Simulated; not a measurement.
## Density-of-states calculation of EuN (part 1 of 2)

- system: EuN (2 atoms in the cell)
- method: DFT PBE, spin-orbit coupling, plane waves, PAW

The structure was built on a prototype by a generator; it need not be a known phase. Figures and captions count atoms from 1; the log counts them from 0 in places.

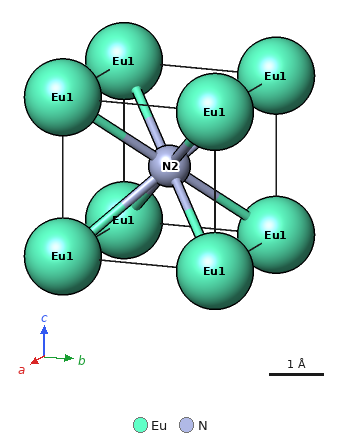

**Figure 1.** The input geometry (ball-and-stick view of the cell of the calculation, seen slightly off an axis; atoms are numbered from 1 in the order of the input). An atom can appear more than once, as a periodic image.

Summary

| quantity | value |
| --- | --- |
| outcome | converged |
| space group (tolerance 0.01 Å) | Pm-3m (221) |
| electrons treated | 22 |
| free energy | −9160.6154 eV |
| Fermi energy | 15.386 eV |
| gap on the k-point mesh | none (metallic) |
| net moment of the cell | 5.96 μB |
| integrated absolute moment | 7.03 μB |
| pressure | −0.46 GPa |
| largest force (length of the vector) | under 0.001 eV/Å |
| hardware | 2 threads of Arm Neoverse V1, 24 GiB of memory available, shared host |
| wall time | 2 min (CPU time 4 min) |
| peak memory | 0.71 GiB |

Warnings of the run: the SCF threshold is looser than advised for the printed stress.

Input
```yaml
crystal:
  lattice:
    - [3.0730856431, 0.0, 0.0]
    - [0.0, 3.0730856431, 0.0]
    - [0.0, 0.0, 3.0730856431]
  atoms:
    - { symbol: Eu, position: [0.0, 0.0, 0.0], spin: 6.0, spin_axis: [0.0, 0.0, 1.0] }
    - { symbol: "N", position: [0.5, 0.5, 0.5] }
basis:
  ecutwfc: 420
  ecutrho_ratio: 4
kpoints:
  mp_grid: { grid: [12, 12, 12] }
hamiltonian:
  xc: pbe
scf:
  occupations: { method: gaussian, width: 0.05 }
output:
  forces: true
  stress: true
  eigenvalues: true
  populations: true
  hubbard: { sites: [{ species: Eu, l: f }] }
  dos: { projected: true, de: 0.02 }
  write_density: true
  write_potential: true
  elf: true
  volumetric_format: npy
magnetization:
  noncollinear: true
  spin_orbit: true
```

Run as:
```bash
dft run input.yaml --threads 2 --pin off --max-ram 2662MiB --backend cpu --events-out ev --progress --plain --runs-dir out
```

The program's output
```
Warning: output.stress: scf.convergence.dr2_threshold = 1e-7 eV (the SCF's general default) is looser than the 2e-10 eV advised for a printed stress (1e-10 eV for each atom of the cell: 2). What an SCF threshold leaves in a stress goes as its square root, and in the free energy as the threshold itself, and one threshold admits the most on a small cell: of the crystals measured, under no hybrid functional and no lock of the moments, on runs that ended without the residual-converged pass, on stresses that held no estimate of that error, the worst erred by over 100 MPa in a component at 1e-7 eV an atom and by under 5 at 1e-10. Set scf.convergence.dr2_threshold to 2e-10 eV or tighter. The threshold is an SCF's pass mark: one that does not reach it within its budget of iterations ends unconverged, or closes short of it on a stop that the run arms, and scf.convergence.dr2_threshold's page says what that costs each kind of run
Eu: projections on atomic orbitals take those of the free atom [Kr 4d10] 4f7 5s2 5p6 5d0 6s2, of charge +0.00 (hamiltonian.pseudopotentials.projection_atoms); the dataset's partial waves leave at most 9.9e-4 of an orbital's norm unspanned inside its sphere
band count auto-derived: 36, from the close of a first SCF at 30 (N_el = 22.0; filled up to band 22; 30 by the electrons, moments and atoms)
Engine: dft, aarch64-unknown-linux-gnu
Pseudopotentials: kind: paw_fr
Pseudopotential: Eu, paw_fr, valence charge 17, recommended cutoff 420 eV (normal), Eu.paw#standard-fr
Pseudopotential: N, paw_fr, valence charge 5, recommended cutoff 420 eV (normal), N.paw#standard-fr
Functional definition: PBE
  parameter kappa = 0.804
  parameter beta = 0.06672455060314922
  exchange = pbe_x(kappa = kappa, mu = beta*pi^2/3)
  correlation = pbe_c(beta = beta)
Crystal: 2 atoms, lattice volume = 29.022 Å³
Basis set: ecut = 420 eV, 587 PW (Γ), exchange–correlation on 48×48×48 points (8 copies of the dense FFT grid, shifted against one another)
Bands: 30, of which v1, the nominal top of the filled ones, is band 22 counted from 1 (21 counted from 0)
Symmetry: 8 space group operations + 8 with time reversal
Magnetic group: BNS 123.345 (UNI 1005), of the structure as read, at distance tolerance 3.1e-5 Å
k-points: 196 of 1728 (time reversal used)
Projection manifold: j_resolved (fully-relativistic pseudo-atomic orbitals)
Non-local potential: Eu, projectors of the file, l = 0: 3, l = 1: 4, l = 2: 4, l = 3: 6
Non-local potential: N, projectors of the file, l = 0: 2, l = 1: 4, l = 2: 2
PAW form: soft (Blöchl's): semilocal exchange-correlation on the pseudo side does not see the compensation charge
PAW one-centre angular grid: Eu, 590 points (default); XC on 64 Gauss nodes
PAW one-centre angular grid: N, 110 points (default); XC on 64 Gauss nodes
Initial density: superposition of atomic densities (chi_scale 0.1, normalization cell)
Starting moments: Σ|m| = 6 μB on 1 of 2 sites
Initial wavefunctions: pseudopotential atomic-orbital guess
Functional: x = pbe(κ = 0.804, μ = 0.2195149727645171), c = pbe(β = 0.06672455060314922)
SCF iter   1: F=—  HF=-9160.333664 eV  |F-HF|=—  |Δ(HF+E_count)|=         —  Δρ=5.02e-1  dr2=1.44e1  dr2_m=1.68e1  ethr=3.10e-3  |M|=5.88e0 ∫|m|=6.12e0 μB  |m|>n=0.0e0 m-floor=0.0e0 τ_xc=0.0e0 mc-row=0.0e0  β_m=1.00  ⟨swp⟩=4.4  Hψ=25841  notcnv=0
preconditioner: auto → none  [metal: Δε(μ)=0.001 eV  Ē_g=10.591 eV  σ=0.050 eV  W_gap=0.02  n_scr=6 (ndim 8)  ℏωp=30.8 eV  f_vac=0.000  D(μ)=9.99/eV (n_scr^D=250)  sad-step TF]
SCF iter   2: F=—  HF=-9154.397594 eV  |F-HF|=—  |Δ(HF+E_count)|=    5.94e0  Δρ=1.94e-1  dr2=1.41e0  dr2_m=2.49e0  ethr=3.10e-3  |M|=6.03e0 ∫|m|=6.91e0 μB  |m|>n=3.0e-3 m-floor=3.0e-3 τ_xc=1.5e-3 mc-row=3.0e-3  β_m=1.00  ⟨swp⟩=4.1  Hψ=18844  notcnv=0  defer=376
SCF iter   3: F=—  HF=-9155.563331 eV  |F-HF|=—  |Δ(HF+E_count)|=    1.17e0  Δρ=4.56e-2  dr2=9.21e-1  dr2_m=2.52e-2  ethr=3.10e-3  |M|=5.93e0 ∫|m|=6.60e0 μB  |m|>n=2.4e-3 m-floor=2.4e-3 τ_xc=1.7e-3 mc-row=2.4e-3  β_m=0.30  ⟨swp⟩=4.6  Hψ=14248  notcnv=0  defer=571
SCF iter   4: F=—  HF=-9158.077230 eV  |F-HF|=—  |Δ(HF+E_count)|=    2.51e0  Δρ=3.90e-2  dr2=3.06e-1  dr2_m=9.55e-2  ethr=3.10e-3  |M|=5.96e0 ∫|m|=6.98e0 μB  |m|>n=5.1e-4 m-floor=5.1e-4 τ_xc=2.2e-3 mc-row=5.1e-4  β_m=1.00  ⟨swp⟩=2.3  Hψ=12585  notcnv=0  defer=543
SCF iter   5: F=—  HF=-9159.252762 eV  |F-HF|=—  |Δ(HF+E_count)|=    1.18e0  Δρ=1.48e-2  dr2=5.67e-2  dr2_m=1.46e-2  ethr=1.39e-3  |M|=5.94e0 ∫|m|=6.86e0 μB  |m|>n=7.2e-5 m-floor=7.2e-5 τ_xc=2.4e-3 mc-row=7.2e-5  β_m=0.30  ⟨swp⟩=4.3  Hψ=12903  notcnv=0  defer=522
SCF iter   6: F=—  HF=-9159.894710 eV  |F-HF|=—  |Δ(HF+E_count)|=   6.42e-1  Δρ=1.42e-2  dr2=5.70e-2  dr2_m=1.04e-2  ethr=2.58e-4  |M|=5.95e0 ∫|m|=7.02e0 μB  |m|>n=0.0e0 m-floor=0.0e0 τ_xc=2.5e-3 mc-row=0.0e0  β_m=1.00  ⟨swp⟩=2.9  Hψ=12657  notcnv=0  defer=525
SCF iter   7: F=—  HF=-9160.283359 eV  |F-HF|=—  |Δ(HF+E_count)|=   3.89e-1  Δρ=1.09e-2  dr2=3.67e-2  dr2_m=3.76e-3  ethr=2.58e-4  |M|=5.95e0 ∫|m|=7.04e0 μB  |m|>n=0.0e0 m-floor=0.0e0 τ_xc=2.6e-3 mc-row=0.0e0  β_m=1.00  ⟨swp⟩=3.1  Hψ=11715  notcnv=0  defer=524
SCF iter   8: F=—  HF=-9160.456400 eV  |F-HF|=—  |Δ(HF+E_count)|=   1.73e-1  Δρ=6.69e-3  dr2=9.70e-3  dr2_m=2.98e-3  ethr=1.67e-4  |M|=5.95e0 ∫|m|=6.98e0 μB  |m|>n=0.0e0 m-floor=0.0e0 τ_xc=2.6e-3 mc-row=0.0e0  β_m=0.30  ⟨swp⟩=3.3  Hψ=11792  notcnv=0  defer=522
SCF iter   9: F=—  HF=-9160.535055 eV  |F-HF|=—  |Δ(HF+E_count)|=   7.87e-2  Δρ=2.04e-3  dr2=2.88e-4  dr2_m=2.79e-4  ethr=4.41e-5  |M|=5.95e0 ∫|m|=7.01e0 μB  |m|>n=0.0e0 m-floor=0.0e0 τ_xc=2.7e-3 mc-row=0.0e0  β_m=1.00  ⟨swp⟩=2.7  Hψ=10926  notcnv=0  defer=520
SCF iter  10: F=—  HF=-9160.575850 eV  |F-HF|=—  |Δ(HF+E_count)|=   4.08e-2  Δρ=6.82e-4  dr2=9.47e-6  dr2_m=3.15e-5  ethr=1.31e-6  |M|=5.95e0 ∫|m|=7.02e0 μB  |m|>n=0.0e0 m-floor=0.0e0 τ_xc=2.7e-3 mc-row=0.0e0  β_m=1.00  ⟨swp⟩=2.2  Hψ=11709  notcnv=0  defer=521
SCF iter  11: F=—  HF=-9160.595397 eV  |F-HF|=—  |Δ(HF+E_count)|=   1.95e-2  Δρ=6.14e-4  dr2=1.52e-5  dr2_m=2.55e-5  ethr=4.31e-8  |M|=5.96e0 ∫|m|=7.02e0 μB  |m|>n=0.0e0 m-floor=0.0e0 τ_xc=2.7e-3 mc-row=0.0e0  β_m=0.30  ⟨swp⟩=3.0  Hψ=14909  notcnv=0  defer=520
Mixer restart at iter 11: flushing history
spin-set hold released at iteration 11 (settled: charge residual and site-moment steps within their bounds): the magnetisation degrees of freedom join the quasi-Newton model from the next iteration; the mixer history was flushed
SCF iter  12: F=—  HF=-9160.605295 eV  |F-HF|=—  |Δ(HF+E_count)|=   9.90e-3  Δρ=1.09e-3  dr2=3.41e-4  dr2_m=4.27e-5  ethr=4.31e-8  |M|=5.96e0 ∫|m|=7.03e0 μB  |m|>n=0.0e0 m-floor=0.0e0 τ_xc=2.7e-3 mc-row=0.0e0  β_m=0.65  ⟨swp⟩=3.4  Hψ=13165  notcnv=0  defer=517
SCF iter  13: F=—  HF=-9160.639519 eV  |F-HF|=—  |Δ(HF+E_count)|=   3.42e-2  Δρ=2.97e-2  dr2=2.68e-1  dr2_m=4.28e-2  ethr=4.31e-8  |M|=5.96e0 ∫|m|=6.87e0 μB  |m|>n=0.0e0 m-floor=0.0e0 τ_xc=2.7e-3 mc-row=0.0e0  β_m=0.37  ⟨swp⟩=5.1  Hψ=23107  notcnv=0  defer=515  recentre
SCF iter  14: F=—  HF=-9160.615362 eV  |F-HF|=—  |Δ(HF+E_count)|=   2.42e-2  Δρ=7.60e-4  dr2=1.99e-5  dr2_m=3.84e-5  ethr=4.31e-8  |M|=5.96e0 ∫|m|=7.03e0 μB  |m|>n=0.0e0 m-floor=0.0e0 τ_xc=2.7e-3 mc-row=0.0e0  β_m=0.42  ⟨swp⟩=5.1  Hψ=23562  notcnv=0  defer=512
SCF iter  15: F=—  HF=-9160.615370 eV  |F-HF|=—  |Δ(HF+E_count)|=   7.59e-6  Δρ=5.72e-4  dr2=4.15e-5  dr2_m=2.18e-5  ethr=4.31e-8  |M|=5.96e0 ∫|m|=7.02e0 μB  |m|>n=0.0e0 m-floor=0.0e0 τ_xc=2.7e-3 mc-row=0.0e0  β_m=0.58  ⟨swp⟩=2.2  Hψ=8730  notcnv=0  defer=512
SCF iter  16: F=—  HF=-9160.615376 eV  |F-HF|=—  |Δ(HF+E_count)|=   6.02e-6  Δρ=1.88e-4  dr2=5.45e-6  dr2_m=2.35e-6  ethr=4.31e-8  |M|=5.96e0 ∫|m|=7.03e0 μB  |m|>n=0.0e0 m-floor=0.0e0 τ_xc=2.7e-3 mc-row=0.0e0  β_m=0.52  ⟨swp⟩=2.1  Hψ=9126  notcnv=0  defer=512
SCF iter  17: F=—  HF=-9160.615375 eV  |F-HF|=—  |Δ(HF+E_count)|=   5.95e-7  Δρ=5.86e-5  dr2=3.93e-7  dr2_m=2.29e-7  ethr=2.48e-8  |M|=5.96e0 ∫|m|=7.03e0 μB  |m|>n=0.0e0 m-floor=0.0e0 τ_xc=2.8e-3 mc-row=0.0e0  β_m=0.76  ⟨swp⟩=2.3  Hψ=8997  notcnv=0  defer=512
SCF iter  18: F=-9160.615375 eV  HF=-9160.615375 eV  |F-HF|=1.30e-8  |Δ(HF+E_count)|=   1.29e-7  Δρ=1.83e-5  dr2=2.46e-8  dr2_m=2.22e-8  ethr=4.55e-10  |M|=5.96e0 ∫|m|=7.03e0 μB  |m|>n=0.0e0 m-floor=0.0e0 τ_xc=2.8e-3 mc-row=0.0e0  ⟨swp⟩=14.4  Hψ=39867  notcnv=0
SCF 1, on 30 bands, converged in 18 iterations: F = -9160.615375 eV; the run's SCF on all bands comes behind
  greatest PAW one-centre occupation: 0.988 electrons in one spin orbital (limit 2), on the Eu atom at site 0 (counted from 0), in its partial waves of l = 0
The result of the SCF on 30 bands, without a stress, told ahead of the SCF on all bands, whose result is the run's:
SCF converged after 18 iterations
Magnetization: |M| = 5.9565 μB,  M = (-0.0000, +0.0000, +5.9565) μB
Absolute magnetization: 7.0284 μB (∫|m|, with the PAW one-centre terms)
  site 0: m = (-0.0000, +0.0000, +6.2943) μB, |m| = 6.2943 μB  (R = 1.10 Å)
  site 1: m = (-0.0000, +0.0000, -0.5301) μB, |m| = 0.5301 μB  (R = 1.10 Å)
Free energy (F): -9160.615375 eV
Harris-Foulkes:  -9160.615375 eV  (|F-HF|=1.30e-8)
Internal energy: -9160.613623 eV  (E = F + TS)
E sigma→0 (E₀):  -9160.614499 eV
Entropy (-TS):   -0.001753 eV (-0.876 meV/atom)
Fermi energy:    15.385841 eV
--- Per-component energies (eV) ---
  E_band       = 108.002982
  E_kinetic    = 492.474091
  E_local      = -1605.924735  (includes V_loc(G=0)·N_el)
  E_nonlocal   = 495.915232
  E_hartree    = 618.919752
  E_xc         = -243.988701
  E_vxc        = -287.938138  (∫ρ·V_xc dr)
  E_paw        = -6511.324168  (= ΣΔE_a)
  E_vpaw       = -224.358010  (= ΣTr[D̂ρ^β])
  E_aug_tail   = 0.000088  (compensation charges beyond the density's cutoff)
  E_ewald      = -2406.685182
  E_smearing   = -0.001753  (= −TS)
  E_closure    = -0.000000  (closes the sum)
  Σ components = -9160.615375   (vs F -9160.615375, Δ=0.00e0)
--- Forces (eV/Å), atoms counted from 1 ---
  atom   1  Eu     0.00000000     0.00000000     0.00000000
  atom   2  N      0.00000000     0.00000000     0.00000000
  max |Σ_I F_I| component: 2.52e-17 eV/Å
--- Band table (eV; the first three rows and the last of 196) ---
```
